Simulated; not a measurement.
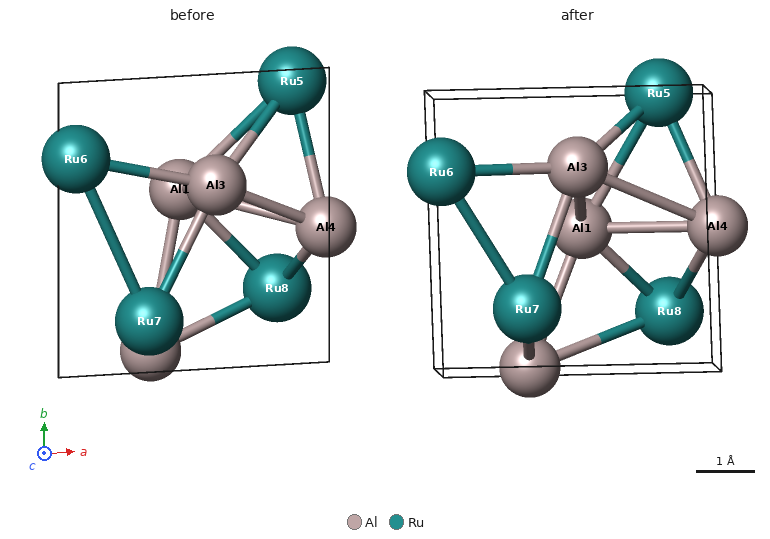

The structure of an amorphous cell of composition AlRu (coarse preliminary run) before (left) and after (right) a relaxation, at one scale.

A ball-and-stick model of the cell of the calculation, seen along the c axis.

Case: atoms packed at random at 1.16 times the crystal's volume.

Method: DFT PBE, scalar-relativistic, plane waves, PAW. Settings: plane-wave cutoff 420 eV; k-point mesh 3 × 3 × 3; occupations gaussian; smearing width 0.1 eV; no spin polarisation; cell and atoms relaxed; force threshold 0.04 eV/Å; at most 70 steps.

### Describe what moved and what it gained.

An Al atom moves most relative to the cell: 0.62 Å roughly along [2 −3 −1]. By element the largest moves are Al 0.62 Å, Ru 0.35 Å. The drawn cell changes as follows: a 4.743 → 4.856 Å (+2.4 %), b 5.145 → 4.858 Å (−5.6 %), c 5.179 → 4.858 Å (−6.2 %), α 92.9° → 89.2°, β 86.9° → 90.8°, γ 86.8° → 90.8°; the volume changes by −8.9 %. Some distances before and after: Al–Ru 3.775 → 2.957 Å, Al–Al 2.414 → 2.996 Å, Al–Ru 3.658 → 3.078 Å, Al–Ru 3.140 → 2.626 Å. After 7 accepted moves (8 points after the start) the energy has fallen by 2.702 eV per cell of the calculation. Largest force component: 2.7 eV/Å at the start, 0.013 eV/Å at the end. The pressure goes from −10.67 to 0.04 GPa. The SCF was repeated once at an unchanged geometry on a basis and grid sized afresh for the cell, which shifted the energy by 3.1 meV per cell of the calculation at most.

Limits of the set-up: the k-point mesh may be coarse for a cell with partly filled bands; the periodic images lie only 4.7 Å apart, so the values are limited by the cell's size.

The PBE cell relaxation behind this (8 atoms in its input) needed 69 s on 2 threads of Intel Xeon at 2.5 GHz (Skylake/Cascade Lake), with a peak memory of 0.42 GiB. The command was `dft run input.yaml --threads 2 --pin off --max-ram 5120MiB --backend cpu --events-out ev --progress --plain --runs-dir out`. The host was shared, and the program was a development build.
